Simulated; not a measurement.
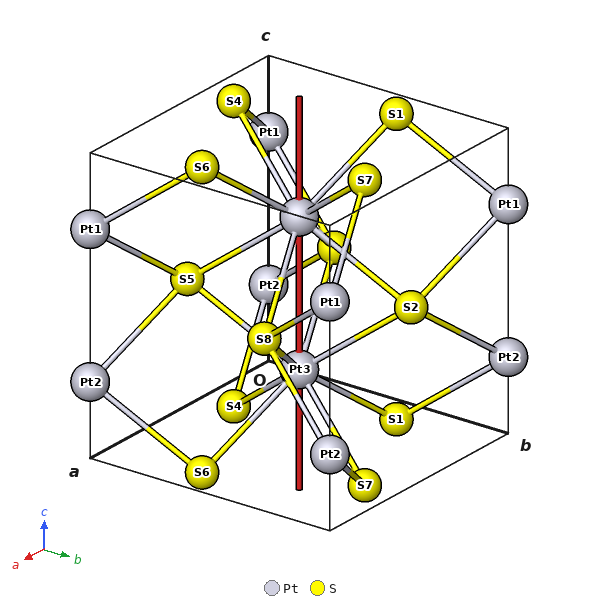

The coloured rod is the axis of a symmetry operation of the crystal. Crystal: PtS2, the input geometry of an electronic-structure calculation (not necessarily at equilibrium); the starting structure was generated, so it need not be a known form of this composition. The drawing is computed from the coordinates (standard cell, symmetry found to 0.002 Å).

a = 5.639 Å, b = 5.639 Å, c = 6.306 Å, α = 90.00°, β = 90.00°, γ = 90.00°.

```json
{"atom": "Pt1", "x": "0.0000", "y": "0.0000", "z": "0.7500"}
{"atom": "Pt2", "x": "0.0000", "y": "0.0000", "z": "0.2500"}
{"atom": "S1", "x": "0.1299", "y": "0.6299", "z": "0.0000"}
{"atom": "S2", "x": "0.3701", "y": "0.8701", "z": "0.5000"}
{"atom": "S3", "x": "0.1299", "y": "0.3701", "z": "0.5000"}
{"atom": "S4", "x": "0.3701", "y": "0.1299", "z": "0.0000"}
{"atom": "Pt3", "x": "0.5000", "y": "0.5000", "z": "0.2500"}
{"atom": "Pt4", "x": "0.5000", "y": "0.5000", "z": "0.7500"}
{"atom": "S5", "x": "0.6299", "y": "0.1299", "z": "0.5000"}
{"atom": "S6", "x": "0.8701", "y": "0.3701", "z": "0.0000"}
{"atom": "S7", "x": "0.6299", "y": "0.8701", "z": "0.0000"}
{"atom": "S8", "x": "0.8701", "y": "0.6299", "z": "0.5000"}
```

Take the operation x, y, z → −x+1, −y+1, z.

Q: What kind of operation is it, and where does it lie?

A: It is a 2-fold rotation, about the line along [0 0 1] through (1/2, 1/2, 1/2).

Q: Onto which atom does it carry each atom (up to whole multiples of a, b and c)?

A: Pt1 → Pt1, Pt2 → Pt2, S1 → S6, S2 → S5, S3 → S8, S4 → S7, Pt3 → Pt3, Pt4 → Pt4, S5 → S2, S6 → S1, S7 → S4, S8 → S3.

Cost: the PBE single point behind this (6 atoms in its input) took 95 s on one thread of Arm Neoverse V2, with a peak memory of 0.7 GiB. Launch command: `dft run input.yaml --threads 1 --pin off --max-ram 2048MiB --backend cpu --events-out ev --progress --plain --runs-dir out`. The host was shared, so the time is rough. The program was a development build.
